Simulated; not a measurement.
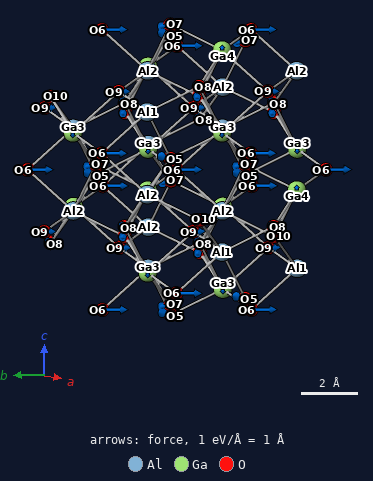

Starting geometry of solid AlGaO₃ (a generated structure, set up in R32) (coarse preliminary run) with the computed forces as blue arrows. Style: ball-and-stick. Shown: the atoms within 5.8 Å of the atom that moves most (axes of the conventional cell (3 times the calculation's cell)), from a free direction. Lengths and directions refer to the drawn axes.

Computed with an electronic-structure code, DFT PBE, scalar-relativistic, plane waves, PAW. Settings: plane-wave cutoff 420 eV; k-point mesh 6 × 6 × 6; occupations gaussian; smearing width 0.1 eV; no spin polarisation; cell and atoms relaxed; force threshold 0.04 eV/Å; at most 70 steps.

Is this structure relaxed? If not, where do the atoms go?

Answer. It isn't relaxed: the largest force vector, on O atoms, is 0.97 eV/Å. The atoms end up moving mostly along the starting forces (cosine between the two patterns 0.96). Over 6 accepted moves (8 points after the start) the energy falls by 3.820 eV per cell of the calculation. The largest force component goes from 0.97 to 0.014 eV/Å. Pressure: −31.95 GPa at the start and −0.03 GPa at the end. The SCF was repeated twice at an unchanged geometry on a basis and grid sized afresh for the cell, which shifted the energy by 37.9 meV per cell of the calculation at most. The largest moves relative to the cell, 0.066 Å, are those of O5, O6 and O7. O6 goes along −b. Largest moves by element: O 0.066 Å, Ga 0.034 Å, Al 0.014 Å. The drawn cell changes as follows: a = b 5.380 → 4.938 Å (−8.2 %), c 14.687 → 13.363 Å (−9.0 %); the volume changes by −23.4 %. Near-neighbour distances that change, for instance: Al1–O5 2.230 → 2.000 Å, Al1–O10 2.096 → 1.888 Å, Ga3–O5 2.096 → 1.939 Å, Ga3–O10 2.230 → 2.100 Å. Among the angles between lasting bonds that change: Ga3–O6–Ga4 120.5° → 116.5°, Al1–O6–Al2 84.6° → 87.2°, O5–Ga3–O8 86.4° → 83.8°. The space group stays R32 (No. 155).

The PBE cell relaxation behind this (10 atoms in its input) needed 2.2 min of wall time on one thread of Intel Xeon Platinum 8259CL (Skylake/Cascade Lake), with a peak memory of 0.51 GiB. Launch command: `dft run input.yaml --threads 1 --pin off --max-ram 2560MiB --backend cpu --events-out ev --progress --plain --runs-dir out`. The host was shared, and the program was a development build.
